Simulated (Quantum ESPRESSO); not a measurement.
# MoS₂: geometry relaxation (part 2 of 2)

MoS₂ (3 atoms in the cell); Kohn-Sham DFT of a periodic cell, PBE, SSSP 1.3 efficiency PBE, no spin polarisation (Quantum ESPRESSO 7.5); cutoff 816.34 eV, 10×10×1 k-mesh, Gaussian smearing of 0.02 eV. 

Geometry of the input (Å; fractional positions):
```
3.1610  0.0000  0.0000
-1.5805  2.7375  0.0000
0.0000  0.0000  21.1300
S  0.6667  0.3333  0.4259
Mo 0.3333  0.6667  0.5000
S  0.6667  0.3333  0.5741
```

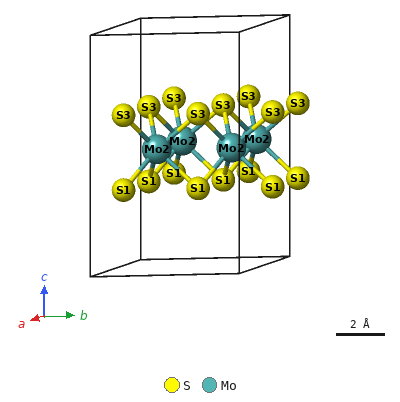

The geometry at step 2 of the log (ball-and-stick view of the 2 × 2 repeat of the cell, with the vacuum cut short, seen slightly off an axis; bonded neighbours outside the cell are drawn too; atoms are numbered from 1 in the order of the input).

## Log, continued
```
   -61.9720 -36.3431 -36.0932 -36.0380 -13.3896 -13.2410  -7.0007  -6.0212
    -5.2732  -4.3308  -3.0919  -2.0904  -1.8164   1.1423   1.6493   2.7330
     3.1771   5.0009   6.6983   7.0775

          k = 0.1000 0.1732 0.0000 (  9705 PWs)   bands (ev):

   -62.0021 -36.1525 -36.0522 -35.9738 -14.8851 -13.8353  -6.3835  -4.5639
    -4.0906  -3.4317  -3.3309  -2.1105  -1.5237   1.0912   1.3414   1.4521
     2.3550   4.8378   4.9772   5.5438

          k = 0.1000 0.2887 0.0000 (  9692 PWs)   bands (ev):

   -61.9906 -36.1572 -36.1299 -36.0064 -14.3832 -13.6279  -6.1480  -4.9954
    -4.7644  -4.0761  -3.0101  -2.2721  -1.9376   0.8310   1.2968   1.5723
     2.8817   5.5549   5.7061   6.2906

          k = 0.1000 0.4041 0.0000 (  9674 PWs)   bands (ev):

   -61.9791 -36.2600 -36.1073 -36.0392 -13.8090 -13.3944  -6.4586  -5.5600
    -5.0239  -4.3195  -2.9386  -2.6978  -1.9480   0.9582   1.3885   2.1204
     3.1461   6.3033   6.5991   6.7776

          k = 0.1000 0.5196 0.0000 (  9684 PWs)   bands (ev):

   -61.9720 -36.3228 -36.0933 -36.0594 -13.3999 -13.2329  -6.8018  -6.0643
    -5.1833  -4.3579  -3.0227  -2.8164  -1.6519   1.1410   1.6515   2.6196
     3.0584   5.3552   7.2409   7.3480

          k = 0.2000 0.3464 0.0000 (  9707 PWs)   bands (ev):

   -61.9804 -36.2294 -36.1097 -36.0562 -13.8785 -13.4160  -6.2499  -5.4105
    -4.8908  -4.5285  -3.4116  -2.4200  -1.9437   0.8385   1.4376   1.7365
     3.2695   6.3600   6.5490   7.1914

          k = 0.2000 0.4619 0.0000 (  9664 PWs)   bands (ev):

   -61.9720 -36.2799 -36.1039 -36.0933 -13.4162 -13.2198  -6.4086  -6.1273
    -4.9042  -4.4295  -3.8479  -2.8638  -1.6717   1.0573   1.7057   2.0293
     3.4206   6.1351   7.3502   7.4823

          k = 0.2000 0.5774 0.0000 (  9644 PWs)   bands (ev):

   -61.9689 -36.2975 -36.1236 -36.0870 -13.2226 -13.1372  -6.4416  -6.4049
    -5.1127  -4.2881  -3.8973  -3.1400  -1.4169   0.9316   2.0587   2.1553
     3.4471   5.5304   7.6143   8.0953

          k = 0.3000 0.5196 0.0000 (  9647 PWs)   bands (ev):

   -61.9676 -36.2618 -36.1745 -36.0846 -13.1573 -13.0959  -6.5603  -6.0438
    -5.0158  -4.6484  -4.1798  -3.2465  -1.2948   0.7151   1.9010   2.2754
     3.7206   6.0206   6.7076   8.2409

     the Fermi energy is    -0.3908 ev

!    total energy              =    -185.53735069 Ry
     estimated scf accuracy    <          4.1E-10 Ry
     smearing contrib. (-TS)   =      -0.00000000 Ry
     internal energy E=F+TS    =    -185.53735069 Ry

     The total energy is F=E-TS. E is the sum of the following terms:
     one-electron contribution =   -1225.99876054 Ry
     hartree contribution      =     612.77169908 Ry
     xc contribution           =     -32.58618910 Ry
     ewald contribution        =     460.27589987 Ry

     convergence has been achieved in   5 iterations

     negative rho (up, down):  7.653E-06 0.000E+00

     Forces acting on atoms (cartesian axes, Ry/au):

     atom    1 type  1   force =     0.00000000   -0.00000000   -0.00246382
     atom    2 type  2   force =     0.00000000    0.00000000    0.00000000
     atom    3 type  1   force =     0.00000000   -0.00000000    0.00246382

     Total force =     0.003484     Total SCF correction =     0.000016
     Energy error            =      2.6E-05 Ry
     Gradient error          =      2.5E-03 Ry/Bohr

     number of scf cycles    =   2
     number of bfgs steps    =   1

     energy             old  =    -185.5373243465 Ry
     energy             new  =    -185.5373506898 Ry

     CASE: energy            _new < energy            _old

     new trust radius        =       0.0044504786 bohr
     new conv_thr            =            1.6E-11 Ry

ATOMIC_POSITIONS (crystal)
S                0.6666666667        0.3333333333        0.4257219080
Mo               0.3333333333        0.6666666667        0.5000000000
S                0.6666666667        0.3333333333        0.5742780920

     NEW-OLD atomic charge density approx. for the potential

     negative rho (up, down):  7.557E-06 0.000E+00

     Self-consistent Calculation

     iteration #  1     ecut=    60.00 Ry     beta= 0.50
     Davidson diagonalization with overlap
     ethr =  1.00E-06,  avg # of iterations =  3.1

     Threshold (ethr) on eigenvalues was too large:
     Diagonalizing with lowered threshold

     Davidson diagonalization with overlap
     ethr =  1.09E-08,  avg # of iterations =  4.2

     negative rho (up, down):  7.597E-06 0.000E+00

     total energy              =    -185.53736415 Ry
     estimated scf accuracy    <       0.00000227 Ry

     iteration #  2     ecut=    60.00 Ry     beta= 0.50
     Davidson diagonalization with overlap
     ethr =  8.73E-09,  avg # of iterations =  2.0

     negative rho (up, down):  7.641E-06 0.000E+00

     total energy              =    -185.53736393 Ry
     estimated scf accuracy    <       0.00000777 Ry

     iteration #  3     ecut=    60.00 Ry     beta= 0.50
     Davidson diagonalization with overlap
     ethr =  8.73E-09,  avg # of iterations =  2.0

     negative rho (up, down):  7.639E-06 0.000E+00

     total energy              =    -185.53736501 Ry
     estimated scf accuracy    <       0.00000011 Ry

     iteration #  4     ecut=    60.00 Ry     beta= 0.50
     Davidson diagonalization with overlap
     ethr =  4.39E-10,  avg # of iterations =  2.0

     negative rho (up, down):  7.647E-06 0.000E+00

     total energy              =    -185.53736502 Ry
     estimated scf accuracy    <          8.3E-09 Ry

     iteration #  5     ecut=    60.00 Ry     beta= 0.50
     Davidson diagonalization with overlap
     ethr =  3.19E-11,  avg # of iterations =  2.6

     negative rho (up, down):  7.652E-06 0.000E+00

     total energy              =    -185.53736502 Ry
     estimated scf accuracy    <          5.2E-10 Ry

     iteration #  6     ecut=    60.00 Ry     beta= 0.50
     Davidson diagonalization with overlap
     ethr =  1.99E-12,  avg # of iterations =  4.0

     negative rho (up, down):  7.654E-06 0.000E+00

     total energy              =    -185.53736503 Ry
     estimated scf accuracy    <          4.1E-11 Ry

     iteration #  7     ecut=    60.00 Ry     beta= 0.50
     Davidson diagonalization with overlap
     ethr =  1.58E-13,  avg # of iterations =  3.4

     negative rho (up, down):  7.656E-06 0.000E+00

     End of self-consistent calculation

          k = 0.0000 0.0000 0.0000 (  9741 PWs)   bands (ev):

   -62.0129 -36.1730 -35.9446 -35.9446 -15.3114 -14.0148  -6.8312  -3.7430
    -3.7430  -3.0104  -2.6212  -2.6212  -1.2465   1.6512   1.6512   1.8773
     1.8773   4.1946   4.3924   4.8744

          k = 0.0000 0.1155 0.0000 (  9747 PWs)   bands (ev):

   -62.0090 -36.1654 -35.9836 -35.9535 -15.1609 -13.9521  -6.6604  -4.0701
    -3.5887  -3.5853  -2.8556  -2.2861  -1.3157   1.4761   1.4853   1.7127
     1.9026   4.4341   4.5903   5.1333

          k = 0.0000 0.2309 0.0000 (  9699 PWs)   bands (ev):

   -61.9988 -36.1453 -36.0844 -35.9765 -14.7432 -13.7784  -6.2830  -4.7340
    -4.3771  -3.3619  -3.1621  -2.3417  -1.6629   1.0198   1.3717   1.5400
     2.4179   5.0098   5.1608   5.7205

          k = 0.0000 0.3464 0.0000 (  9677 PWs)   bands (ev):

   -61.9862 -36.2068 -36.1204 -36.0049 -14.1636 -13.5409  -6.2912  -5.1595
    -5.0588  -3.8598  -2.7210  -2.6307  -2.1237   1.0702   1.1216   2.0672
     2.8570   5.8090   6.0029   6.5998

          k = 0.0000 0.4619 0.0000 (  9676 PWs)   bands (ev):

   -61.9759 -36.3042 -36.1002 -36.0277 -13.6169 -13.3249  -6.7597  -5.7781
    -5.1582  -4.1996  -3.0046  -2.2226  -2.0403   1.0958   1.4139   2.5632
     3.0977   5.7144   6.5650   6.6717

          k = 0.0000-0.5774 0.0000 (  9676 PWs)   bands (ev):

   -61.9720 -36.3410 -36.0925 -36.0364 -13.3807 -13.2352  -6.9934  -6.0179
    -5.2658  -4.3186  -3.0959  -2.0819  -1.8151   1.1459   1.6493   2.7279
     3.1681   4.9999   6.6958   7.0700

          k = 0.1000 0.1732 0.0000 (  9705 PWs)   bands (ev):

   -62.0020 -36.1515 -36.0506 -35.9723 -14.8764 -13.8334  -6.3743  -4.5512
    -4.0854  -3.4207  -3.3167  -2.1103  -1.5272   1.0846   1.3409   1.4481
     2.3521   4.8365   4.9767   5.5430

          k = 0.1000 0.2887 0.0000 (  9692 PWs)   bands (ev):

   -61.9905 -36.1553 -36.1291 -36.0048 -14.3747 -13.6247  -6.1362  -4.9875
    -4.7578  -4.0670  -2.9986  -2.2737  -1.9365   0.8250   1.2942   1.5705
     2.8755   5.5539   5.7057   6.2900

          k = 0.1000 0.4041 0.0000 (  9674 PWs)   bands (ev):

   -61.9791 -36.2580 -36.1065 -36.0376 -13.8004 -13.3897  -6.4478  -5.5535
    -5.0180  -4.3112  -2.9314  -2.7005  -1.9427   0.9545   1.3887   2.1165
     3.1379   6.3045   6.5989   6.7693

          k = 0.1000 0.5196 0.0000 (  9684 PWs)   bands (ev):

   -61.9720 -36.3206 -36.0925 -36.0577 -13.3910 -13.2272  -6.7941  -6.0586
    -5.1760  -4.3492  -3.0262  -2.8108  -1.6470   1.1425   1.6521   2.6133
     3.0511   5.3533   7.2395   7.3425

          k = 0.2000 0.3464 0.0000 (  9707 PWs)   bands (ev):

   -61.9803 -36.2274 -36.1089 -36.0546 -13.8700 -13.4116  -6.2382  -5.4010
    -4.8852  -4.5240  -3.4045  -2.4223  -1.9383   0.8327   1.4388   1.7334
     3.2609   6.3603   6.5487   7.1907

          k = 0.2000 0.4619 0.0000 (  9664 PWs)   bands (ev):

   -61.9720 -36.2778 -36.1021 -36.0925 -13.4074 -13.2142  -6.3998  -6.1180
    -4.8980  -4.4260  -3.8420  -2.8666  -1.6661   1.0560   1.7071   2.0230
     3.4131   6.1313   7.3473   7.4818

          k = 0.2000 0.5774 0.0000 (  9644 PWs)   bands (ev):

   -61.9688 -36.2954 -36.1218 -36.0862 -13.2136 -13.1312  -6.4348  -6.3958
    -5.1050  -4.2845  -3.8922  -3.1433  -1.4119   0.9363   2.0561   2.1470
     3.4412   5.5276   7.6106   8.0935

          k = 0.3000 0.5196 0.0000 (  9647 PWs)   bands (ev):

   -61.9676 -36.2597 -36.1727 -36.0839 -13.1483 -13.0897  -6.5498  -6.0371
    -5.0093  -4.6421  -4.1786  -3.2494  -1.2902   0.7214   1.8925   2.2707
     3.7142   6.0183   6.7045   8.2404

     the Fermi energy is    -0.3913 ev

!    total energy              =    -185.53736503 Ry
     estimated scf accuracy    <          3.0E-12 Ry
     smearing contrib. (-TS)   =      -0.00000000 Ry
     internal energy E=F+TS    =    -185.53736503 Ry

     The total energy is F=E-TS. E is the sum of the following terms:
     one-electron contribution =   -1225.35190663 Ry
     hartree contribution      =     612.45017607 Ry
     xc contribution           =     -32.58254027 Ry
     ewald contribution        =     459.94690579 Ry

     convergence has been achieved in   7 iterations

     negative rho (up, down):  7.656E-06 0.000E+00

     Forces acting on atoms (cartesian axes, Ry/au):

     atom    1 type  1   force =    -0.00000000   -0.00000000   -0.00074963
     atom    2 type  2   force =     0.00000000    0.00000000    0.00000000
     atom    3 type  1   force =     0.00000000   -0.00000000    0.00074963

     Total force =     0.001060     Total SCF correction =     0.000003
     Energy error            =      1.4E-05 Ry
     Gradient error          =      7.5E-04 Ry/Bohr

     number of scf cycles    =   3
     number of bfgs steps    =   2

     energy             old  =    -185.5373506898 Ry
     energy             new  =    -185.5373650281 Ry

     CASE: energy            _new < energy            _old

     new trust radius        =       0.0019462145 bohr
     new conv_thr            =            8.6E-12 Ry

ATOMIC_POSITIONS (crystal)
S                0.6666666667        0.3333333333        0.4256731672
Mo               0.3333333333        0.6666666667        0.5000000000
S                0.6666666667        0.3333333333        0.5743268328

     NEW-OLD atomic charge density approx. for the potential

     negative rho (up, down):  7.612E-06 0.000E+00

     Self-consistent Calculation

     iteration #  1     ecut=    60.00 Ry     beta= 0.50
     Davidson diagonalization with overlap
     ethr =  1.00E-06,  avg # of iterations =  2.0

     Threshold (ethr) on eigenvalues was too large:
     Diagonalizing with lowered threshold

     Davidson diagonalization with overlap
     ethr =  2.69E-09,  avg # of iterations =  4.4

     negative rho (up, down):  7.632E-06 0.000E+00

     total energy              =    -185.53736632 Ry
     estimated scf accuracy    <       0.00000044 Ry

     iteration #  2     ecut=    60.00 Ry     beta= 0.50
     Davidson diagonalization with overlap
     ethr =  1.70E-09,  avg # of iterations =  2.2

     negative rho (up, down):  7.649E-06 0.000E+00

     total energy              =    -185.53736627 Ry
     estimated scf accuracy    <       0.00000154 Ry

     iteration #  3     ecut=    60.00 Ry     beta= 0.50
     Davidson diagonalization with overlap
     ethr =  1.70E-09,  avg # of iterations =  2.0

     negative rho (up, down):  7.650E-06 0.000E+00

     total energy              =    -185.53736649 Ry
     estimated scf accuracy    <       0.00000002 Ry

     iteration #  4     ecut=    60.00 Ry     beta= 0.50
     Davidson diagonalization with overlap
     ethr =  7.97E-11,  avg # of iterations =  2.1

     negative rho (up, down):  7.653E-06 0.000E+00

     total energy              =    -185.53736649 Ry
     estimated scf accuracy    <          1.7E-09 Ry

     iteration #  5     ecut=    60.00 Ry     beta= 0.50
     Davidson diagonalization with overlap
     ethr =  6.70E-12,  avg # of iterations =  2.4

     negative rho (up, down):  7.655E-06 0.000E+00

     total energy              =    -185.53736649 Ry
     estimated scf accuracy    <          8.0E-11 Ry

     iteration #  6     ecut=    60.00 Ry     beta= 0.50
     Davidson diagonalization with overlap
     ethr =  3.09E-13,  avg # of iterations =  4.0

     negative rho (up, down):  7.657E-06 0.000E+00

     End of self-consistent calculation

          k = 0.0000 0.0000 0.0000 (  9741 PWs)   bands (ev):

   -62.0129 -36.1726 -35.9440 -35.9440 -15.3075 -14.0144  -6.8277  -3.7364
    -3.7364  -3.0125  -2.6160  -2.6160  -1.2495   1.6513   1.6513   1.8749
     1.8749   4.1940   4.3921   4.8741

          k = 0.0000 0.1155 0.0000 (  9747 PWs)   bands (ev):

   -62.0090 -36.1650 -35.9829 -35.9528 -15.1570 -13.9515  -6.6568  -4.0639
    -3.5871  -3.5788  -2.8504  -2.2849  -1.3183   1.4760   1.4827   1.7105
     1.9023   4.4335   4.5900   5.1329

          k = 0.0000 0.2309 0.0000 (  9699 PWs)   bands (ev):

   -61.9988 -36.1449 -36.0836 -35.9759 -14.7395 -13.7774  -6.2787  -4.7291
    -4.3746  -3.3567  -3.1560  -2.3425  -1.6640   1.0169   1.3701   1.5393
     2.4165   5.0093   5.1605   5.7202

          k = 0.0000 0.3464 0.0000 (  9677 PWs)   bands (ev):

   -61.9862 -36.2060 -36.1201 -36.0042 -14.1599 -13.5393  -6.2860  -5.1571
    -5.0561  -3.8545  -2.7226  -2.6254  -2.1233   1.0676   1.1211   2.0656
     2.8543   5.8087   6.0029   6.5994

          k = 0.0000 0.4619 0.0000 (  9676 PWs)   bands (ev):

   -61.9759 -36.3033 -36.0999 -36.0270 -13.6131 -13.3226  -6.7557  -5.7763
    -5.1554  -4.1943  -3.0064  -2.2183  -2.0395   1.0966   1.4127   2.5610
     3.0940   5.7141   6.5646   6.6691

          k = 0.0000-0.5774 0.0000 (  9676 PWs)   bands (ev):

   -61.9720 -36.3401 -36.0921 -36.0357 -13.3768 -13.2327  -6.9901  -6.0165
    -5.2625  -4.3133  -3.0977  -2.0782  -1.8146   1.1474   1.6493   2.7257
     3.1642   4.9995   6.6947   7.0666

          k = 0.1000 0.1732 0.0000 (  9705 PWs)   bands (ev):

   -62.0020 -36.1511 -36.0499 -35.9716 -14.8727 -13.8326  -6.3703  -4.5457
    -4.0831  -3.4159  -3.3105  -2.1102  -1.5287   1.0817   1.3406   1.4464
     2.3508   4.8360   4.9765   5.5426

          k = 0.1000 0.2887 0.0000 (  9692 PWs)   bands (ev):

   -61.9905 -36.1545 -36.1287 -36.0042 -14.3710 -13.6234  -6.1311  -4.9840
    -4.7549  -4.0631  -2.9936  -2.2744  -1.9360   0.8224   1.2931   1.5697
     2.8727   5.5535   5.7055   6.2896

          k = 0.1000 0.4041 0.0000 (  9674 PWs)   bands (ev):

   -61.9791 -36.2572 -36.1061 -36.0369 -13.7967 -13.3877  -6.4431  -5.5507
    -5.0155  -4.3076  -2.9282  -2.7016  -1.9404   0.9529   1.3888   2.1147
     3.1343   6.3050   6.5989   6.7656

          k = 0.1000 0.5196 0.0000 (  9684 PWs)   bands (ev):

   -61.9720 -36.3197 -36.0922 -36.0570 -13.3871 -13.2247  -6.7907  -6.0562
    -5.1729  -4.3454  -3.0277  -2.8083  -1.6449   1.1431   1.6523   2.6105
     3.0479   5.3524   7.2388   7.3401

          k = 0.2000 0.3464 0.0000 (  9707 PWs)   bands (ev):

   -61.9803 -36.2266 -36.1085 -36.0539 -13.8663 -13.4097  -6.2331  -5.3969
    -4.8827  -4.5220  -3.4015  -2.4233  -1.9359   0.8302   1.4394   1.7321
     3.2571   6.3605   6.5485   7.1903

          k = 0.2000 0.4619 0.0000 (  9664 PWs)   bands (ev):

   -61.9720 -36.2770 -36.1014 -36.0922 -13.4036 -13.2118  -6.3959  -6.1139
    -4.8954  -4.4245  -3.8395  -2.8678  -1.6636   1.0554   1.7077   2.0203
     3.4098   6.1297   7.3460   7.4816

          k = 0.2000 0.5774 0.0000 (  9644 PWs)   bands (ev):

   -61.9688 -36.2945 -36.1211 -36.0859 -13.2098 -13.1286  -6.4319  -6.3918
    -5.1017  -4.2830  -3.8900  -3.1447  -1.4098   0.9382   2.0550   2.1434
     3.4386   5.5264   7.6089   8.0927

          k = 0.3000 0.5196 0.0000 (  9647 PWs)   bands (ev):

   -61.9676 -36.2588 -36.1719 -36.0836 -13.1445 -13.0871  -6.5452  -6.0342
    -5.0064  -4.6394  -4.1780  -3.2507  -1.2882   0.7241   1.8888   2.2686
     3.7113   6.0173   6.7031   8.2401

     the Fermi energy is    -0.3915 ev

!    total energy              =    -185.53736649 Ry
     estimated scf accuracy    <          3.8E-12 Ry
     smearing contrib. (-TS)   =      -0.00000000 Ry
     internal energy E=F+TS    =    -185.53736649 Ry

     The total energy is F=E-TS. E is the sum of the following terms:
     one-electron contribution =   -1225.06905680 Ry
     hartree contribution      =     612.30959704 Ry
     xc contribution           =     -32.58094897 Ry
     ewald contribution        =     459.80304225 Ry

     convergence has been achieved in   6 iterations

     negative rho (up, down):  7.657E-06 0.000E+00

     Forces acting on atoms (cartesian axes, Ry/au):

     atom    1 type  1   force =    -0.00000000   -0.00000000   -0.00000029
     atom    2 type  2   force =    -0.00000000   -0.00000000    0.00000000
     atom    3 type  1   force =    -0.00000000   -0.00000000    0.00000029

     Total force =     0.000000     Total SCF correction =     0.000004
     SCF correction compared to forces is large: reduce conv_thr to get better values
     Energy error            =      1.5E-06 Ry
     Gradient error          =      2.9E-07 Ry/Bohr

     bfgs converged in   4 scf cycles and   3 bfgs steps
     (criteria: energy <  1.0E-05 Ry, force <  4.0E-04 Ry/Bohr)

     End of BFGS Geometry Optimization

     Final energy             =    -185.5373664890 Ry

     File ./tmp/pwscf.bfgs deleted, as requested
Begin final coordinates

ATOMIC_POSITIONS (crystal)
S                0.6666666667        0.3333333333        0.4256731672
Mo               0.3333333333        0.6666666667        0.5000000000
S                0.6666666667        0.3333333333        0.5743268328
End final coordinates

=------------------------------------------------------------------------------=
   JOB DONE.
=------------------------------------------------------------------------------=
```

## Trajectory as extended XYZ (Å, eV, eV/Å), 4 frames, from step=0 to step=3
```
3
Lattice="3.1610 0.0000 0.0000 -1.5805 2.7375 0.0000 0.0000 0.0000 21.1300" Properties=species:S:1:pos:R:3:forces:R:3 step=0 energy=-2524.36390
S     1.5805    0.9125    9.0000    0.0000   0.0000  -0.1040
Mo    0.0000    1.8250   10.5650    0.0000   0.0000   0.0000
S     1.5805    0.9125   12.1300    0.0000   0.0000   0.1040
3
Lattice="3.1610 0.0000 0.0000 -1.5805 2.7375 0.0000 0.0000 0.0000 21.1300" Properties=species:S:1:pos:R:3:forces:R:3 step=1 energy=-2524.36426
S     1.5805    0.9125    8.9979    0.0000   0.0000  -0.0633
Mo    0.0000    1.8250   10.5650    0.0000   0.0000   0.0000
S     1.5805    0.9125   12.1321    0.0000   0.0000   0.0633
3
Lattice="3.1610 0.0000 0.0000 -1.5805 2.7375 0.0000 0.0000 0.0000 21.1300" Properties=species:S:1:pos:R:3:forces:R:3 step=2 energy=-2524.36445
S     1.5805    0.9125    8.9955    0.0000   0.0000  -0.0193
Mo    0.0000    1.8250   10.5650    0.0000   0.0000   0.0000
S     1.5805    0.9125   12.1345    0.0000   0.0000   0.0193
3
Lattice="3.1610 0.0000 0.0000 -1.5805 2.7375 0.0000 0.0000 0.0000 21.1300" Properties=species:S:1:pos:R:3:forces:R:3 step=3 energy=-2524.36447
S     1.5805    0.9125    8.9945    0.0000   0.0000   0.0000
Mo    0.0000    1.8250   10.5650    0.0000   0.0000   0.0000
S     1.5805    0.9125   12.1355    0.0000   0.0000   0.0000
```

## Summary

```csv
quantity,value
outcome,converged
electrons treated,26
free energy,−2524.3645 eV
Fermi energy,−0.392 eV
gap on the k-point mesh,1.97 eV
final volume,182.84 Å³
largest force (length of the vector) at the end,under 0.001 eV/Å
hardware,"1 thread of AMD EPYC (Zen 3), 200 GiB of memory available, shared host"
wall time,3.7 min
peak memory,0.69 GiB
```

Notes on the run: SCF correction compared to forces is large; negative rho.
